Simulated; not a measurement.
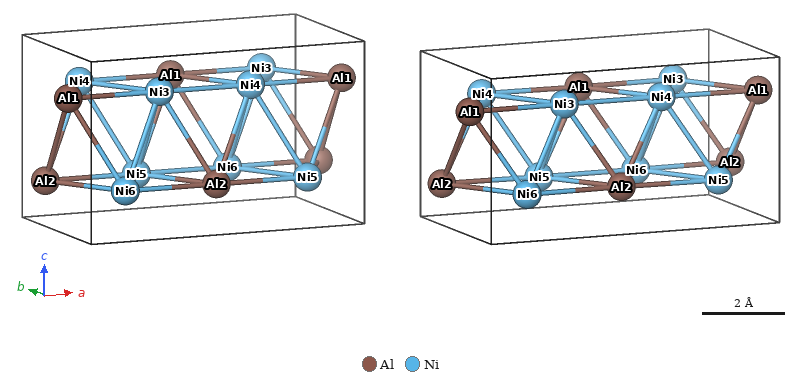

Two geometries of solid AlNi₂ (a generated structure, set up in Cmcm) (coarse preliminary run), drawn at one scale. One is the start of a relaxation, the other its converged end. The picture is a ball-and-stick view of the conventional cell (2 times the calculation's cell), seen slightly off an axis. Lengths and directions refer to the drawn axes.

All numbers below come from an electronic-structure code, DFT PBE, scalar-relativistic, plane waves, PAW. Set-up: plane-wave cutoff 420 eV; k-point mesh 6 × 6 × 4; occupations gaussian; smearing width 0.1 eV; collinear spin; cell and atoms relaxed; force threshold 0.04 eV/Å; at most 70 steps.

Question: Which one is relaxed?

Answer: The right one is the relaxed one. The largest moves relative to the cell, 0.14 Å, are those of Al1 and Al2. Al1 goes along −b. Largest moves by element: Al 0.14 Å, Ni 0.06 Å. Cell: a 7.357 → 7.760 Å (+5.5 %), b 4.248 → 4.356 Å (+2.6 %), c 4.571 → 4.147 Å (−9.3 %). Volume −1.9 %. Among the contacts that change: Al1–Ni5 2.689 → 2.508 Å, Ni3–Ni6 2.689 → 2.509 Å, Ni3–Ni4 2.452 → 2.609 Å, Al1–Ni3 2.452 → 2.608 Å. The space group stays Cmcm (No. 63). The energy falls by 0.601 eV per cell of the calculation in 4 accepted moves (5 points after the start). Largest force component: 0.7 eV/Å at the start, 0.013 eV/Å at the end. Pressure: 0.75 GPa at the start and 0.11 GPa at the end. The SCF was repeated once at an unchanged geometry on a basis and grid sized afresh for the cell, which shifted the energy by 0.1 meV per cell of the calculation at most. The program noted that the starting moments weren't kept. The run took 74 s on 4 threads of Arm Neoverse V1, on a shared host, peak memory 0.54 GiB.
